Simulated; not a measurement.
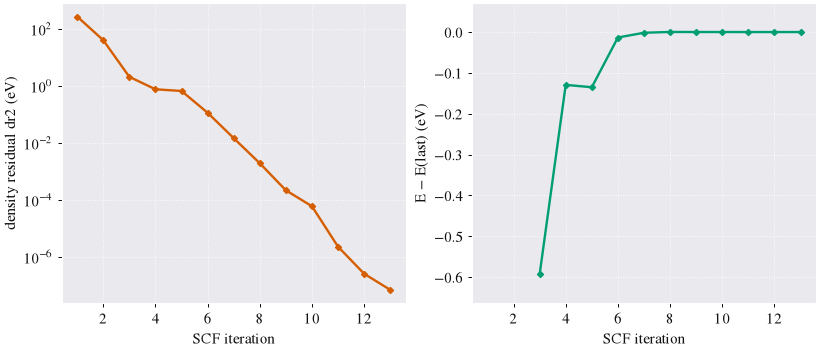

The plot shows the SCF iterations of a calculation: density residual dr2, Harris–Foulkes energy less its last value. The first two energies lie far off the scale and aren't drawn.

CaCu₄As₂ (7 atoms in the cell), run with an electronic-structure code.

```
crystal:
  lattice:
    - [2.053665, 3.557047, 0.0]
    - [-2.053665, 3.557047, 0.0]
    - [0.0, -2.371365, 7.639389]
  atoms:
    - { symbol: Ca, position: [0.0, 0.0, 0.0] }
    - { symbol: As, position: [0.2474, 0.2474, 0.7422] }
    - { symbol: As, position: [0.7526, 0.7526, 0.2578] }
    - { symbol: Cu, position: [0.1434, 0.1434, 0.4302] }
    - { symbol: Cu, position: [0.8566, 0.8566, 0.5698] }
    - { symbol: Cu, position: [0.4385, 0.4385, 0.3155] }
    - { symbol: Cu, position: [0.5615, 0.5615, 0.6845] }
  symmetry: { tolerance: 0.0003 }
kpoints:
  mp_grid: { grid: [1, 1, 1], shift: [0, 0, 0] }
magnetization:
  spin_polarized: false
scf:
  occupations: { method: fermi_dirac, width: 0.1033 }
  max_iter: 60
hamiltonian:
  pseudopotentials: { kind: paw }
  xc: pbe
  hubbard:
    projectors: all-electron-ortho-atomic
    sites: [{ species: Cu, l: d, u_eff: 1.85 }]
basis:
  ecutwfc: 420
output:
  forces: true
  stress: true
  eigenvalues: true
```

Run as:
```bash
dft run input.yaml --threads 1 --pin off --max-ram 2560MiB --backend cpu --events-out ev --progress --plain --runs-dir out
```

> Did the calculation converge?

The run converged; it took 13 iterations. The residual falls at every step.

> Read the residual at the first and at the last step drawn.

It starts near 300 and ends near 7 × 10⁻⁸ eV.

> Is anything amiss with this input?

The input holds a fault (one k-point for a small cell). The SCF closed all the same, which doesn't make the results meaningful for the real system.

Run time: the run behind this (7 atoms in its input) took 2.5 s of wall time on one thread of Arm Neoverse V2, with a peak memory of 0.32 GiB. The host was shared, so the time is rough. The program was a development build.
